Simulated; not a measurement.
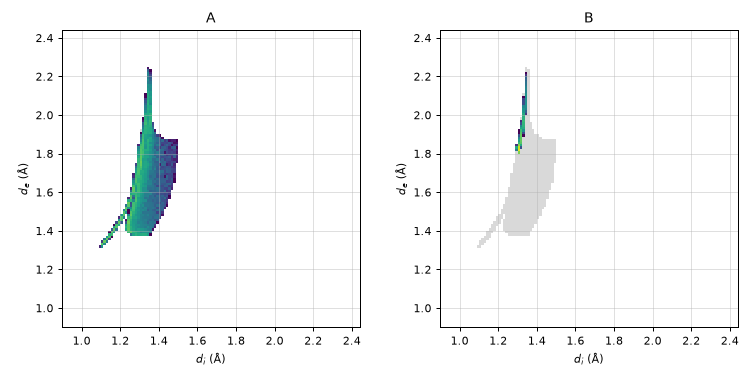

Fingerprint plots of the Hirshfeld surface computed for one C2 unit (covalently bonded non-metal atoms) in DyC2 (I4/mmm), each panel colouring one kind of contact over the whole plot in grey. The kinds are C···C, C···Dy, in shuffled order.

The surface is where the fragment's share of the procrystal density (the sum of the densities of spherically averaged neutral Hartree-Fock atoms) equals one half. d_i and d_e are the distances from the surface to the nearest nucleus inside and outside. From Rb on the atoms have core potentials, so only their outer electrons count.

The cell is taken from coordinates from a relaxation with the program, DFT PBEsol, scalar-relativistic, plane waves, PAW; the starting structure was generated, so it need not be a known form of this composition.

```cif
data_structure
_symmetry_space_group_name_H-M 'P 1'
_symmetry_Int_Tables_number 1
_cell_length_a 3.6174
_cell_length_b 3.6174
_cell_length_c 6.1422
_cell_angle_alpha 90.000
_cell_angle_beta 90.000
_cell_angle_gamma 90.000
_cell_volume 80.37
loop_
_atom_site_label
_atom_site_type_symbol
_atom_site_fract_x
_atom_site_fract_y
_atom_site_fract_z
_atom_site_occupancy
Dy1 Dy 0.00000 0.00000 0.00000 1
C1 C 0.00000 0.00000 0.39441 1
C2 C 0.50000 0.50000 0.10559 1
Dy2 Dy 0.50000 0.50000 0.50000 1
C3 C 0.50000 0.50000 0.89441 1
C4 C 0.00000 0.00000 0.60559 1
```

> Which panel shows which contact, and what share of the surface does each take?

A: C···Dy, 88 % of the area, smallest d_i + d_e about 2.4 Å. B: C···C, 12 % of the area, smallest d_i + d_e about 3.1 Å.

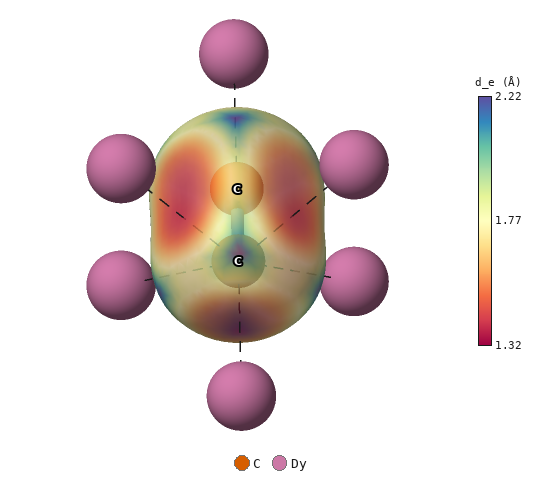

Hirshfeld surface computed for one C2 unit (covalently bonded non-metal atoms) in DyC$_{2}$ in space group I4/mmm, coloured by d_e. Dashed lines lead to the closest neighbours outside.

The PBEsol cell relaxation behind this (3 atoms in its input) took 2 min on 4 threads (processor not recorded). The program was a development build.
